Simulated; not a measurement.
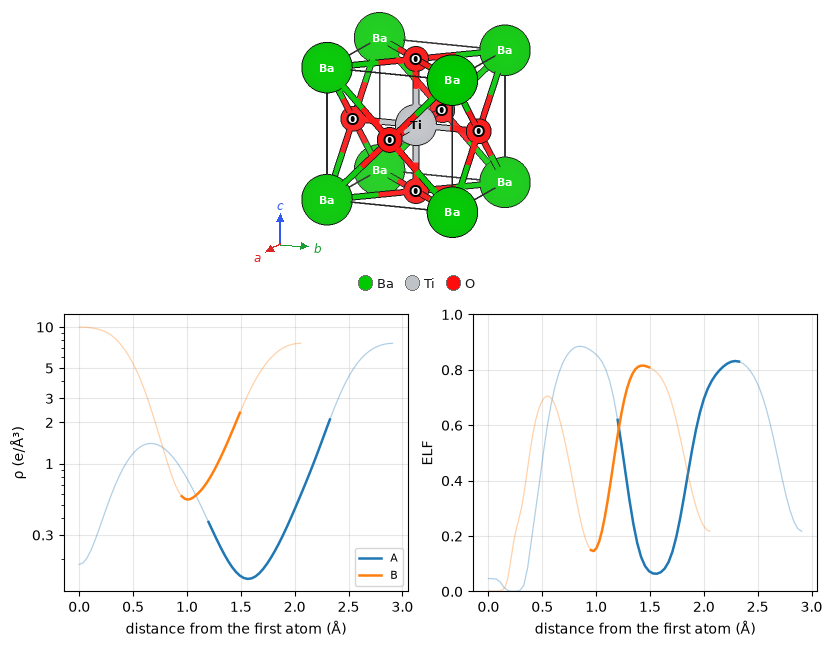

*BaTiO3. Valence electron density and electron localisation function along straight lines between neighbouring atoms. Thin, pale parts lie inside the atomic spheres. The structure is drawn too.*

Space group Pm-3m; started from the cubic perovskite prototype, which need not be the ambient phase; changed on purpose from its base cell (hydrostatic strain +3.0%); computed pressure about −13 GPa in this cell; computed without spin polarisation.

These are results of DFT, r2SCAN, plane waves, PAW, not measurements.

In a PAW calculation such maps are meaningful between the atoms, not at the nuclei.

```
CELL_PARAMETERS angstrom
4.11392 0.00000 0.00000
0.00000 4.11392 0.00000
0.00000 0.00000 4.11392
ATOMIC_POSITIONS crystal
Ba 0.00000 0.00000 0.00000
Ti 0.50000 0.50000 0.50000
O 0.50000 0.50000 0.00000
O 0.50000 0.00000 0.50000
O 0.00000 0.50000 0.50000
```

Q: Which curve belongs to which contact (Ba–O and Ti–O)? The first atom named is at distance zero.

A: Curve A: Ba–O (2.91 Å): ρ at the midpoint is about 0.16 e/Å³; the ELF is about 0.10 at the midpoint (an ionic contact with no shared pair). Curve B: Ti–O (2.06 Å): ρ is about 0.55 e/Å³ halfway; the ELF peaks at about 0.80 in the valence shell of O, 0.6 Å from its nucleus, and is about 0.20 at the midpoint (no localised pair shows between them).

The r2SCAN single point behind this (5 atoms in its input) needed 2.6 s of wall time on 2 threads of AMD EPYC 7R13 (Zen 3), with a peak memory of 0.67 GiB. Launch command: `dft run input.yaml --threads 2 --pin off --max-ram 29491MiB --backend cpu --events-out ev --progress --plain --runs-dir out`. The host was shared, and the program was a development build.
